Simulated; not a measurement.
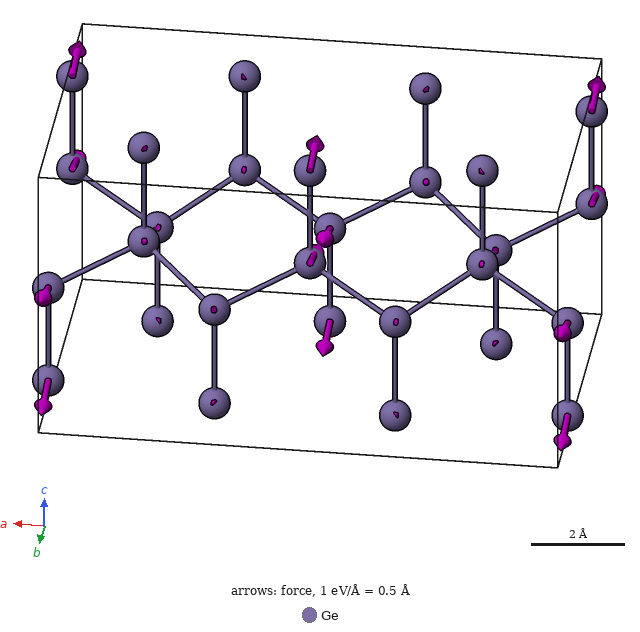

Starting geometry of a crystal of Ge (a generated structure, set up in Cmcm) (coarse preliminary run) with the computed forces as purple arrows. A ball-and-stick model of the conventional cell (2 times the calculation's cell), seen from a free direction. Lengths and directions refer to the drawn axes.

The calculation used an electronic-structure code, DFT PBE, scalar-relativistic, plane waves, PAW.

Input file:
```yaml
crystal:
  lattice:
    - [5.66383206, -3.4459557, 0.0]
    - [5.66383206, 3.4459557, 0.0]
    - [0.0, 0.0, 6.31243429]
  atoms:
    - { symbol: Ge, position: [0.22662675, 0.77337325, 0.06901494] }
    - { symbol: Ge, position: [0.77337325, 0.22662675, 0.56901494] }
    - { symbol: Ge, position: [0.22662675, 0.77337325, 0.43098506] }
    - { symbol: Ge, position: [0.77337325, 0.22662675, 0.93098506] }
    - { symbol: Ge, position: [0.48250874, 0.16966231, 0.43330172] }
    - { symbol: Ge, position: [0.51749126, 0.83033769, 0.93330172] }
    - { symbol: Ge, position: [0.83033769, 0.51749126, 0.06669828] }
    - { symbol: Ge, position: [0.16966231, 0.48250874, 0.56669828] }
    - { symbol: Ge, position: [0.51749126, 0.83033769, 0.56669828] }
    - { symbol: Ge, position: [0.48250874, 0.16966231, 0.06669828] }
    - { symbol: Ge, position: [0.16966231, 0.48250874, 0.93330172] }
    - { symbol: Ge, position: [0.83033769, 0.51749126, 0.43330172] }
basis:
  ecutwfc: 420
kpoints:
  mp_grid: { grid: [4, 4, 4] }
hamiltonian:
  xc: pbe
scf:
  occupations: { method: gaussian, width: 0.1 }
  lower_state_search: "off"
output:
  forces: true
  stress: true
  eigenvalues: true
relax:
  adjacent_minimum: "off"
  f_tol: 0.04
  max_steps: 70
  cell: { stress_tol: 0.4 }
```

Command:
```bash
dft run input.yaml --threads 1 --pin off --max-ram 2560MiB --backend cpu --events-out ev --progress --plain --runs-dir out
```

### Is this structure relaxed? If not, where do the atoms go?

It isn't relaxed: the largest force vector, on Ge atoms, is 2.33 eV/Å. The atoms end up moving mostly along the starting forces (cosine between the two patterns 0.90). The largest moves relative to the cell, 0.42 Å, are those of Ge1, Ge2, Ge3 and Ge4. Ge4 goes along −b. The volume changes by +15.9 %, with a 11.328 → 12.163 Å (+7.4 %), b 6.892 → 7.024 Å (+1.9 %), c 6.312 → 6.687 Å (+5.9 %). Among the contacts that change: Ge1–Ge4 3.243 → 2.486 Å, Ge1–Ge3 2.285 → 2.503 Å, Ge1–Ge11 2.294 → 2.487 Å, Ge5–Ge10 2.314 → 2.503 Å. New bonds form: Ge1–Ge4 (3.24 → 2.49 Å), Ge2–Ge3 (3.24 → 2.49 Å). Bond angles that change, for instance: Ge6–Ge1–Ge11 118.3° → 109.2°, Ge1–Ge11–Ge10 101.0° → 109.2°, Ge7–Ge11–Ge10 112.8° → 109.2°. The space group (tolerance 0.01 Å) goes from Cmcm (No. 63) to P6_3/mmc (No. 194). Over 4 accepted moves (5 points after the start) the energy falls by 402 meV per atom. Largest force component: 2.3 eV/Å at the start, 0.0096 eV/Å at the end. Pressure: 18.30 GPa at the start and 0.21 GPa at the end. At 1 point the geometry stayed and the basis and grid were re-selected for the new cell (energy shift of 1.4 meV per atom at most each time). Cost: 4.3 min on 1 thread of Arm Neoverse V1 (shared host), peak memory 0.75 GiB.
